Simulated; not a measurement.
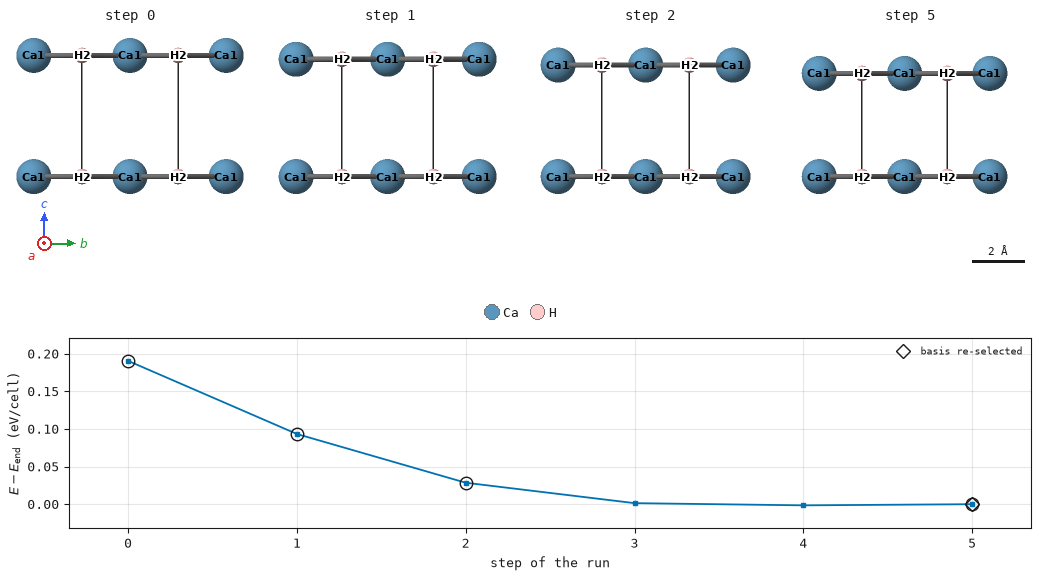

Frames of a relaxation of solid CaH (a generated structure, set up in Pmmm) (coarse preliminary run), marked on the history of the run. Style: ball-and-stick. Shown: the cell of the calculation, along the a axis.

Theory: DFT PBE, scalar-relativistic, plane waves, PAW. Set-up: plane-wave cutoff 420 eV; k-point mesh 6 × 6 × 4; occupations gaussian; smearing width 0.1 eV; no spin polarisation; cell and atoms relaxed; force threshold 0.04 eV/Å; at most 70 steps.

**What happens along the run?**

The atoms keep their places relative to the cell (all moves are under 0.005 Å). The volume changes by −24.5 %, with a 3.314 → 3.310 Å (−0.1 %), b 3.731 → 3.310 Å (−11.3 %), c 4.697 → 3.999 Å (−14.9 %). Some distances before and after: Ca1–Ca1 3.731 → 3.310 Å, Ca1–H2 2.495 → 2.341 Å. Bond angles that change, for instance: Ca1–H2–Ca1 96.8° → 90.0°, H2–Ca1–H2 83.2° → 90.0°, Ca1–H2–Ca1 83.2° → 90.0°. The space group (tolerance 0.01 Å) goes from Pmmm (No. 47) to P4/mmm (No. 123). After 4 accepted moves (5 points after the start) the energy has fallen by 0.191 eV per cell of the calculation. All forces vanish by symmetry, so only the cell relaxes. Pressure: −2.84 GPa at the start and −0.11 GPa at the end. The SCF was repeated once at an unchanged geometry on a basis and grid sized afresh for the cell, which shifted the energy by 1.5 meV per cell of the calculation at most. The run took 13 s on 1 thread of Intel(R) Xeon(R) Platinum 8488C (Sapphire Rapids), with other jobs on the host, peak memory 0.38 GiB. Energy changes below include the shifts from bases selected anew. From step 0 to 1: volume −8.9 %, energy −97.2 meV per cell of the calculation. From step 1 to 2: volume −9.3 %, energy −64.8 meV per cell of the calculation. From step 2 to 5: volume −8.7 %, energy −28.5 meV per cell of the calculation.

| step | E − E(0), meV/atom | pressure, GPa | volume, Å³/atom | note |
| --- | --- | --- | --- | --- |
| 0 | 0.00 | -2.84 | 29.033 |  |
| 1 | -48.61 | -1.90 | 26.449 |  |
| 2 | -81.01 | -0.88 | 23.986 |  |
| 3 | -94.57 | -0.08 | 22.287 |  |
| 4 | -96.04 | -0.08 | 21.910 |  |
| 5 | -95.27 | -0.11 | 21.910 | same geometry, new basis |
